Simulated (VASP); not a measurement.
## Band edges against the vacuum: InSb(110)

Aim: ionisation energy and electron affinity of InSb(110), from a slab and a bulk run lined up through core potentials.

Program: VASP 6.6.1. Level of theory: PBE; plane waves and PAW (In, Sb). Results are calculated unless marked as measured.

### Step 1. The structure

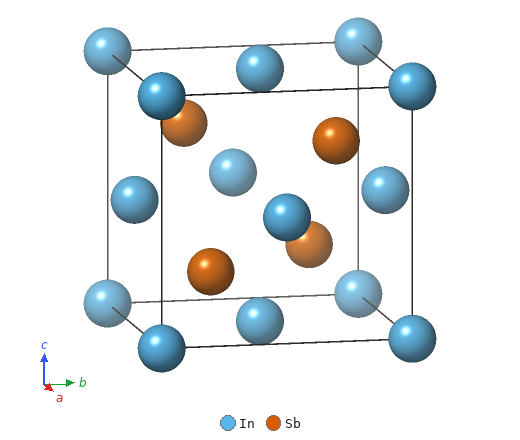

Start, viewed slightly off an axis; indium blue, antimony orange. This picture shows the conventional cell, with its axes. Some periodic images of atoms are drawn too.

Coordinates:

```cif
data_structure
_symmetry_space_group_name_H-M 'F-43m'
_symmetry_Int_Tables_number 216
_cell_length_a 6.4800
_cell_length_b 6.4800
_cell_length_c 6.4800
_cell_angle_alpha 90.000
_cell_angle_beta 90.000
_cell_angle_gamma 90.000
_cell_volume 272.10
loop_
_atom_site_label
_atom_site_type_symbol
_atom_site_symmetry_multiplicity
_atom_site_Wyckoff_symbol
_atom_site_fract_x
_atom_site_fract_y
_atom_site_fract_z
_atom_site_occupancy
In1 In 4 a 0.00000 0.00000 0.00000 1
Sb1 Sb 4 d 0.25000 0.25000 0.75000 1
```

### Step 2. Relaxing the bulk crystal

The later steps need the crystal at this functional's own lattice; a raised cutoff keeps the stress reliable while the cell changes.

INCAR reads:

```
SYSTEM = InSb
PREC = Accurate
ENCUT = 350
EDIFF = 1E-06
NELM = 120
ISMEAR = 0
SIGMA = 0.03
LREAL = .FALSE.
ALGO = Normal
GGA = PE
NBANDS = 10
LORBIT = 11
LWAVE = .FALSE.
LCHARG = .FALSE.
KPAR = 4
IBRION = 2
NSW = 40
ISIF = 3
EDIFFG = -0.02
POTIM = 0.4
```

POSCAR reads:

```
InSb
1.0
    0.0000000000      3.2400000000      3.2400000000
    3.2400000000      0.0000000000      3.2400000000
    3.2400000000      3.2400000000      0.0000000000
In Sb
1 1
Direct
    0.0000000000      0.0000000000      0.0000000000
    0.2500000000      0.2500000000      0.2500000000
```

KPOINTS reads:

```
Automatic mesh
0
Gamma
5 5 5
0 0 0
```

The projector-augmented-wave data sets are In and Sb (PBE family, release 64).

On the command line:

```bash
mpirun -np 4 vasp_std
```

What it wrote:

```text
[banner, memory and clock lines left out]
running    4 mpi-ranks, on    1 nodes
 distrk:  each k-point on    1 cores,    4 groups
 distr:  one band on    1 cores,    1 groups

 POSCAR found type information on POSCAR InSb
 POSCAR found :  2 types and       2 ions
 LDA part: xc-table for (Slater+PW92), standard interpolation
 POSCAR, INCAR and KPOINTS ok, starting setup
 FFT: planning ... GRIDC
 FFT: planning ... GRID_SOFT
 FFT: planning ... GRID
 WAVECAR not read
 entering main loop
       N       E                     dE             d eps       ncg     rms          rms(c)
DAV:   1     0.129256489485E+02    0.12926E+02   -0.22902E+03   200   0.440E+02
DAV:   2    -0.616628399305E+01   -0.19092E+02   -0.18734E+02   246   0.697E+01
DAV:   3    -0.695522804374E+01   -0.78894E+00   -0.78771E+00   264   0.155E+01
DAV:   4    -0.696056490349E+01   -0.53369E-02   -0.53362E-02   232   0.156E+00
DAV:   5    -0.696064561571E+01   -0.80712E-04   -0.80712E-04   222   0.193E-01    0.442E+00
DAV:   6    -0.685975359529E+01    0.10089E+00   -0.13425E-01   206   0.131E+00    0.262E+00
DAV:   7    -0.682750600716E+01    0.32248E-01   -0.11324E-01   210   0.134E+00    0.502E-01
DAV:   8    -0.682775239526E+01   -0.24639E-03   -0.84041E-03   208   0.447E-01    0.269E-01
DAV:   9    -0.682831437787E+01   -0.56198E-03   -0.88618E-04   230   0.168E-01    0.413E-02
DAV:  10    -0.682835343911E+01   -0.39061E-04   -0.41641E-05   230   0.317E-02    0.167E-02
DAV:  11    -0.682838859850E+01   -0.35159E-04   -0.63041E-05   200   0.416E-02    0.133E-02
DAV:  12    -0.682838968683E+01   -0.10883E-05   -0.43469E-07   228   0.398E-03    0.162E-03
DAV:  13    -0.682838975154E+01   -0.64708E-07   -0.66469E-07   200   0.412E-03
   1 F= -.68283898E+01 E0= -.68282046E+01  d E =-.682839E+01
 curvature:   0.00 expect dE= 0.000E+00 dE for cont linesearch  0.000E+00
 trial: gam= 0.00000 g(F)=  0.282E-48 g(S)=  0.137E+00 ort = 0.000E+00 (trialstep = 0.100E+01)
 search vector abs. value=  0.137E+00
 bond charge predicted
       N       E                     dE             d eps       ncg     rms          rms(c)
DAV:   1    -0.697732391192E+01   -0.14893E+00   -0.20697E+00   208   0.560E+00    0.130E+00
DAV:   2    -0.691303591856E+01    0.64288E-01   -0.11312E-01   200   0.163E+00    0.808E-01
DAV:   3    -0.688916869707E+01    0.23867E-01   -0.65941E-02   202   0.982E-01    0.172E-01
DAV:   4    -0.688771139637E+01    0.14573E-02   -0.27219E-03   214   0.262E-01    0.159E-01
DAV:   5    -0.688732785494E+01    0.38354E-03   -0.12680E-03   212   0.137E-01    0.908E-02
DAV:   6    -0.688733393566E+01   -0.60807E-05   -0.19479E-05   206   0.282E-02    0.844E-02
DAV:   7    -0.688738008120E+01   -0.46146E-04   -0.35645E-05   204   0.301E-02    0.227E-02
DAV:   8    -0.688738065349E+01   -0.57228E-06   -0.12127E-05   226   0.145E-02    0.110E-02
DAV:   9    -0.688737965912E+01    0.99437E-06   -0.46339E-06   208   0.970E-03
   2 F= -.68873797E+01 E0= -.68871945E+01  d E =-.589899E-01
 trial-energy change:   -0.058990  1 .order   -0.063156   -0.136588    0.010276
 step:   0.9171(harm=  0.9300)  dis= 0.00000  next Energy=    -6.887808 (dE=-0.594E-01)
 bond charge predicted
       N       E                     dE             d eps       ncg     rms          rms(c)
DAV:   1    -0.688840074691E+01   -0.10201E-02   -0.14499E-02   206   0.475E-01    0.108E-01
DAV:   2    -0.688797787819E+01    0.42287E-03   -0.71338E-04   200   0.128E-01    0.655E-02
DAV:   3    -0.688782528766E+01    0.15259E-03   -0.44195E-04   200   0.803E-02    0.149E-02
DAV:   4    -0.688781761011E+01    0.76776E-05   -0.17463E-05   222   0.213E-02    0.140E-02
DAV:   5    -0.688781634065E+01    0.12695E-05   -0.84664E-06   212   0.112E-02    0.763E-03
DAV:   6    -0.688781635119E+01   -0.10539E-07   -0.11303E-07   100   0.231E-03
   3 F= -.68878164E+01 E0= -.68876312E+01  d E =-.594266E-01
 curvature:  -0.45 expect dE=-0.201E-06 dE for cont linesearch -0.201E-06
 trial: gam=-0.00181 g(F)=  0.122E-47 g(S)=  0.448E-06 ort = 0.247E-03 (trialstep = 0.983E+00)
 search vector abs. value=  0.101E-09
 reached required accuracy - stopping structural energy minimisation
```

Wall time 6.4 s (4 MPI ranks of Intel Xeon 6975P-C (Granite Rapids), shared host); peak memory 0.62 GiB.

Lines that name or quote the potential files are left out of all logs, and their timing lines are given in words.

Parts of OUTCAR (step 2):

```text
ion  position               nearest neighbor table
   1  0.000  0.000  0.000-   2 2.81   2 2.81   2 2.81   2 2.81
   2  0.250  0.250  0.250-   1 2.81   1 2.81   1 2.81   1 2.81

  LATTYP: Found a face centered cubic cell.
 ALAT       =     6.4800000000

 Subroutine GETGRP returns: Found 24 space group operations
 (whereof 24 operations were pure point group operations)

The static configuration has the point symmetry T_d .

 Found     10 irreducible k-points:

   k-points           NKPTS =     10   k-points in BZ     NKDIM =     10   number of bands    NBANDS=     10

   dimension x,y,z NGX =    28 NGY =   28 NGZ =   28
   dimension x,y,z NGXF=    56 NGYF=   56 NGZF=   56

   ENCUT  =  350.0 eV  25.72 Ry    5.07 a.u.   6.99  6.99  6.99*2*pi/ulx,y,z

   NELECT =       8.0000    total number of electrons

 k-points in reciprocal lattice and weights: Automatic mesh
   0.00000000  0.00000000  0.00000000       0.008
   0.20000000  0.00000000  0.00000000       0.064
   0.40000000  0.00000000  0.00000000       0.064
   0.20000000  0.20000000  0.00000000       0.048
   0.40000000  0.20000000  0.00000000       0.192
  -0.40000000  0.20000000  0.00000000       0.192
  -0.20000000  0.20000000  0.00000000       0.096
   0.40000000  0.40000000  0.00000000       0.048
  -0.40000000  0.40000000  0.00000000       0.096
  -0.40000000  0.40000000  0.20000000       0.192

 average (electrostatic) potential at core
       1 -39.1436       2 -88.8174

 E-fermi :   3.4151

 k-point     1 :       0.0000    0.0000    0.0000
  band No.  band energies     occupation
      1      -6.8142      2.00000
      2       2.8011      2.00000
      3       3.4060      1.33334
      4       3.4060      1.33334
      5       3.4060      1.33333
      6       6.3835      0.00000
      7       6.3835      0.00000
      8       6.3835      0.00000
      9       9.0697      0.00000
     10      11.4459      0.00000

 k-point     2 :       0.2000    0.0000    0.0000
  band No.  band energies     occupation
      1      -6.5182      2.00000
      2       0.5159      2.00000
      3       3.0212      2.00000
      4       3.0212      2.00000
      5       4.1919      0.00000
      6       6.9115      0.00000
      7       6.9115      0.00000
      8       7.3175      0.00000
      9      10.2771      0.00000
    ...

 k-point     3 :       0.4000    0.0000    0.0000
  band No.  band energies     occupation
      1      -5.8598      2.00000
      2      -1.5069      2.00000
      3       2.5801      2.00000
      4       2.5801      2.00000
      5       3.8857      0.00000
      6       7.2119      0.00000
      7       7.2119      0.00000
      8       9.4673      0.00000
      9      10.3587      0.00000
    ...

  Total        0.0027808      0.0027808      0.0027808     -0.0000000     -0.0000000     -0.0000000
  in kB        0.0604330      0.0604330      0.0604330     -0.0000000     -0.0000000     -0.0000000
  external PRESSURE =       0.0604330 kB  Pullay stress =       0.0000000 kB

  energy-cutoff  :      350.00
  volume of cell :       73.72
      direct lattice vectors                 reciprocal lattice vectors
     0.000000000  3.328073762  3.328073762    -0.150237055  0.150237055  0.150237055
     3.328073762  0.000000000  3.328073762     0.150237055 -0.150237055  0.150237055
     3.328073762  3.328073762  0.000000000     0.150237055  0.150237055 -0.150237055

 POSITION                                       TOTAL-FORCE (eV/Angst)
 -----------------------------------------------------------------------------------
      0.00000      0.00000      0.00000         0.000000      0.000000      0.000000
      1.66404      1.66404      1.66404        -0.000000     -0.000000     -0.000000
 -----------------------------------------------------------------------------------
    total drift:                                0.000000      0.000000      0.000000

  FREE ENERGIE OF THE ION-ELECTRON SYSTEM (eV)
  ---------------------------------------------------
  free  energy   TOTEN  =        -6.8878163512 eV

  energy  without entropy=       -6.8874461216  energy(sigma->0) =       -6.88763124

 reached required accuracy - stopping structural energy minimisation

 total charge
# of ion       s       p       d       tot
------------------------------------------
    1        1.224   1.226   0.129   2.580
    2        1.142   1.301   0.015   2.459
--------------------------------------------------
tot          2.367   2.528   0.144   5.039

[... 3 further parts left out ...]
```

CONTCAR:

```
InSb
   1.00000000000000
     0.0000000000000000    3.3280737624856811    3.3280737624856811
     3.3280737624856811    0.0000000000000000    3.3280737624856811
     3.3280737624856811    3.3280737624856811    0.0000000000000000
  In              Sb
     1     1
Direct
     0.0000000000000000    0.0000000000000000    0.0000000000000000
     0.2500000000000000    0.2500000000000000    0.2500000000000000
```

After so large a change of volume the plane waves of the start cell no longer fit, so the final stress carries a basis-set error. The data set In keeps the semicore shell frozen, which is cheaper and a little less accurate. The run keeps the 24 symmetry operations of its start, so it cannot find a distortion of lower symmetry.

Relaxation path:

```tsv
step	energy less that of the first step (eV)	largest force (eV/Å)	pressure (GPa)	volume (Å³)
1	0.0000	0.0000	3.62	68.02
2	-0.0590	0.0000	-0.25	74.25
3	-0.0594	0.0000	0.01	73.72
```

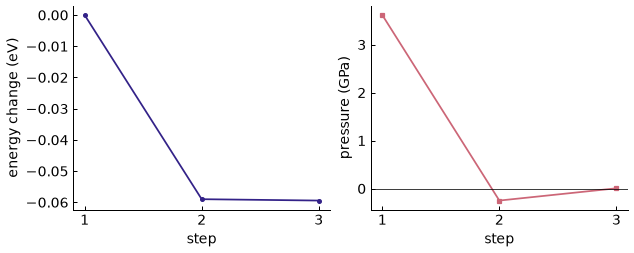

Energy and pressure along the relaxation.

```tsv
conventional cell, symmetrised	before	after	change
a (Å)	6.480	6.656	+2.7 %
b (Å)	6.480	6.656	+2.7 %
c (Å)	6.480	6.656	+2.7 %
volume (Å³/atom)	34.01	36.86	+8.4 %
```

Final coordinates:

```cif
data_structure
_symmetry_space_group_name_H-M 'P 1'
_symmetry_Int_Tables_number 1
_cell_length_a 4.7066
_cell_length_b 4.7066
_cell_length_c 4.7066
_cell_angle_alpha 60.000
_cell_angle_beta 60.000
_cell_angle_gamma 60.000
_cell_volume 73.72
loop_
_atom_site_label
_atom_site_type_symbol
_atom_site_fract_x
_atom_site_fract_y
_atom_site_fract_z
_atom_site_occupancy
In1 In 0.00000 0.00000 0.00000 1
Sb2 Sb 0.25000 0.25000 0.25000 1
```

This step gave:

| Item | Value |
| --- | --- |
| electronic cycles | 28 |
| electrons | 8 |
| free energy (TOTEN) | -6.888 eV |
| energy at zero smearing | -6.888 eV |
| Fermi energy | 3.415 eV |

The run ended after 3 ionic steps, 0.059 eV below its first step, once forces and stress met EDIFFG = -0.02.

### Step 3. Relax the host again, on a new basis

The volume changed by more than 5 %, so the plane waves of the start no longer fit; a second relaxation removes that error.

Edit INCAR of step 2 so:

```diff
@@ -16,3 +16,3 @@
 IBRION = 2
-NSW = 40
+NSW = 30
 ISIF = 3
```

POSCAR reads:

```
InSb
1.0
    0.0000000000      3.3280737625      3.3280737625
    3.3280737625      0.0000000000      3.3280737625
    3.3280737625      3.3280737625      0.0000000000
In Sb
1 1
Direct
    0.0000000000      0.0000000000      0.0000000000
    0.2500000000      0.2500000000      0.2500000000
```

KPOINTS is that of step 2.

On the command line:

```bash
mpirun -np 4 vasp_std
```

What it wrote:

```text
[... set-up lines as in an earlier step ...]
 entering main loop
       N       E                     dE             d eps       ncg     rms          rms(c)
DAV:   1     0.131081444139E+02    0.13108E+02   -0.21975E+03   200   0.437E+02
DAV:   2    -0.626066310346E+01   -0.19369E+02   -0.18648E+02   232   0.676E+01
DAV:   3    -0.699166645747E+01   -0.73100E+00   -0.72978E+00   232   0.152E+01
DAV:   4    -0.699849580533E+01   -0.68293E-02   -0.68265E-02   236   0.189E+00
DAV:   5    -0.699862715190E+01   -0.13135E-03   -0.13135E-03   240   0.256E-01    0.388E+00
DAV:   6    -0.691099292461E+01    0.87634E-01   -0.14256E-01   202   0.130E+00    0.229E+00
DAV:   7    -0.688707306281E+01    0.23920E-01   -0.11019E-01   216   0.128E+00    0.473E-01
DAV:   8    -0.688737622561E+01   -0.30316E-03   -0.97081E-03   210   0.457E-01    0.241E-01
DAV:   9    -0.688796863963E+01   -0.59241E-03   -0.81760E-04   216   0.172E-01    0.536E-02
DAV:  10    -0.688801948912E+01   -0.50849E-04   -0.36547E-05   250   0.333E-02    0.153E-02
DAV:  11    -0.688805774690E+01   -0.38258E-04   -0.70882E-05   204   0.423E-02    0.185E-02
DAV:  12    -0.688805936057E+01   -0.16137E-05   -0.89449E-07   214   0.511E-03    0.357E-03
DAV:  13    -0.688805935568E+01    0.48927E-08   -0.98345E-07   196   0.485E-03
   1 F= -.68880594E+01 E0= -.68878742E+01  d E =-.688806E+01
 curvature:   0.00 expect dE= 0.000E+00 dE for cont linesearch  0.000E+00
 trial: gam= 0.00000 g(F)=  0.556E-48 g(S)=  0.235E-07 ort = 0.000E+00 (trialstep = 0.100E+01)
 search vector abs. value=  0.236E-07
 reached required accuracy - stopping structural energy minimisation
```

It took 3.4 s on 4 MPI ranks; peak memory 0.62 GiB.

OUTCAR, selected parts (step 3):

```text
  LATTYP: Found a face centered cubic cell.
 ALAT       =     6.6561475250

The static configuration has the point symmetry T_d .

 Found     10 irreducible k-points:

   dimension x,y,z NGX =    30 NGY =   30 NGZ =   30
   dimension x,y,z NGXF=    60 NGYF=   60 NGZF=   60

   ENCUT  =  350.0 eV  25.72 Ry    5.07 a.u.   7.18  7.18  7.18*2*pi/ulx,y,z

   NELECT =       8.0000    total number of electrons

 E-fermi :   3.4152

 k-point     1 :       0.0000    0.0000    0.0000
  band No.  band energies     occupation
      1      -6.8142      2.00000
      2       2.8010      2.00000
      3       3.4061      1.33334
      4       3.4061      1.33334
      5       3.4061      1.33333
      6       6.3835      0.00000
      7       6.3835      0.00000
      8       6.3835      0.00000
      9       9.0684      0.00000
     10      11.4459      0.00000

 k-point     2 :       0.2000    0.0000    0.0000
  band No.  band energies     occupation
      1      -6.5182      2.00000
      2       0.5158      2.00000
      3       3.0212      2.00000
      4       3.0212      2.00000
      5       4.1918      0.00000
      6       6.9115      0.00000
      7       6.9115      0.00000
      8       7.3171      0.00000
      9      10.2761      0.00000
    ...

  Total        0.0006370      0.0006370      0.0006370     -0.0000000     -0.0000000      0.0000000
  in kB        0.0138442      0.0138442      0.0138442     -0.0000000     -0.0000000      0.0000000
  external PRESSURE =       0.0138442 kB  Pullay stress =       0.0000000 kB

 POSITION                                       TOTAL-FORCE (eV/Angst)
 -----------------------------------------------------------------------------------
      0.00000      0.00000      0.00000        -0.000000     -0.000000      0.000000
      1.66404      1.66404      1.66404         0.000000      0.000000     -0.000000
 -----------------------------------------------------------------------------------
    total drift:                               -0.000000     -0.000000     -0.000000

  FREE ENERGIE OF THE ION-ELECTRON SYSTEM (eV)
  ---------------------------------------------------
  free  energy   TOTEN  =        -6.8880593557 eV

  energy  without entropy=       -6.8876891261  energy(sigma->0) =       -6.88787424

[... 6 parts as in an earlier step ...]

[... 6 further parts left out ...]
```

CONTCAR:

```
InSb
   1.00000000000000
     0.0000000000000000    3.3280737624999999    3.3280737624999999
     3.3280737624999999    0.0000000000000000    3.3280737624999999
     3.3280737624999999    3.3280737624999999    0.0000000000000000
  In              Sb
     1     1
Direct
     0.0000000000000000    0.0000000000000000    0.0000000000000000
     0.2500000000000000    0.2500000000000000    0.2500000000000000
```

Little changed from the start: no atom moved by 0.005 Å and no cell edge by 0.1 %.

Numbers from this step:

```yaml
electronic_cycles: 13
```

The start already met the threshold, so nothing moved.

[end of part 1 of 3]

[Lines on the potential files, build, host, timing and source positions are cut from VASP's logs without a mark.]

[Logs are printed without paths, hosts, clocks, repeated set-up lines and the standing remarks that a program may print on its own settings, such as how far it seeks lower states.]

[Hosts, paths, dates, database ids (printed as entryN), source tags and the programs' standing remarks are cut or masked in the printed files.]

[Runs that stopped without an error message from VASP are left out.]

[In band tables of VASP the shares of atoms and orbitals are scaled to a sum of 1 inside the atoms' spheres.]
